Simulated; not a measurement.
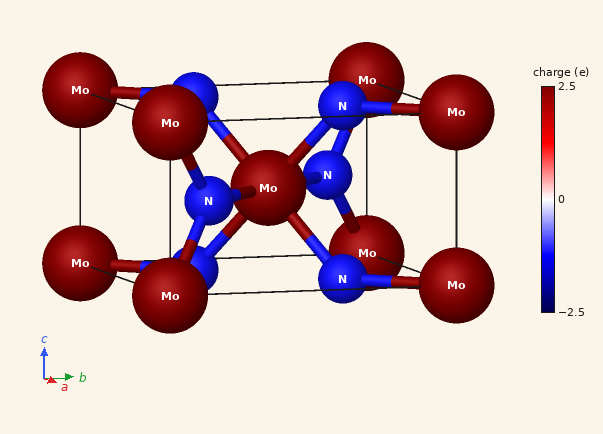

View slightly off an axis, drawn as a ball-and-stick model. Lines trace the edges of the simulation cell. The atoms of this MoN2 cell are coloured by their Bader charge.

Level of theory: DFT, PAW plane waves, r2SCAN. Settings were a basis cut at 500 eV, a 7×7×12 grid in reciprocal space, cold smearing of 0.3 eV, no spin polarisation.

> Who donates electrons here and who accepts them?

Most positive: Mo; most negative: N. Charges: about Mo +2.3 e; N -1.2 e.

Provenance: a generated cell, made by putting these elements into a known structure type (the compound may or may not exist in this form); not relaxed. The program was used for an electronic-structure calculation on it.

Time and hardware: the run behind this (6 atoms in its input) took 72 s of wall time on one thread (processor not recorded). The program was a development build.
